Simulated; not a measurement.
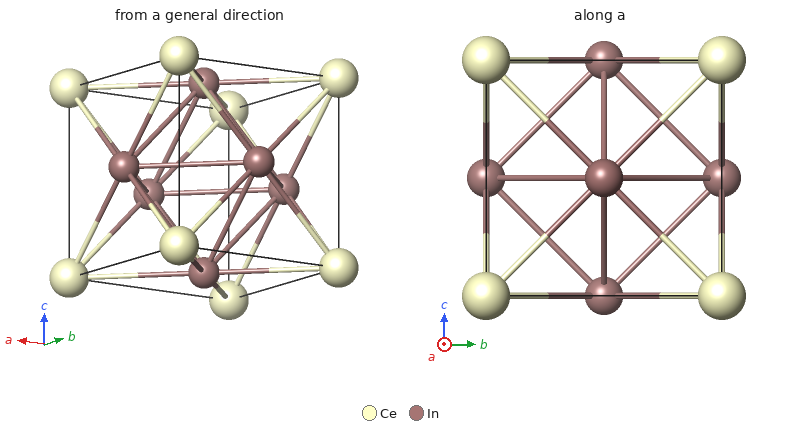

Ball-and-stick drawing of the structure, looking from a general direction and along the a axis. The wireframe shows the conventional unit cell.

Pairs joined by sticks: Ce–In up to 3.77 Å, In–In up to 3.46 Å (cut-off distances).

### What is the chemical formula?

CeIn3. The cell holds 1 Ce, 3 In, counting shared atoms by their share.

### Lattice type?

Primitive cubic.

### Which of the 230 space groups is it?

Pm-3m (No. 221), with Ce on 1a and In on 3c.

### Give the prototype.

Cu₃Au (L1₂) type.

### How far does the bonding extend?

The bonds build a three-dimensional framework.

The cell started as a structure type known for this compound. Earlier steps of the study may have refined or changed the cell and positions. It was the input of a calculation with the program.

Time and hardware: the PBE+U single point behind this (4 atoms in its input) took 9.1 s on 2 threads of Arm Neoverse V1, with a peak memory of 0.45 GiB. The host was shared, and the program was a development build.
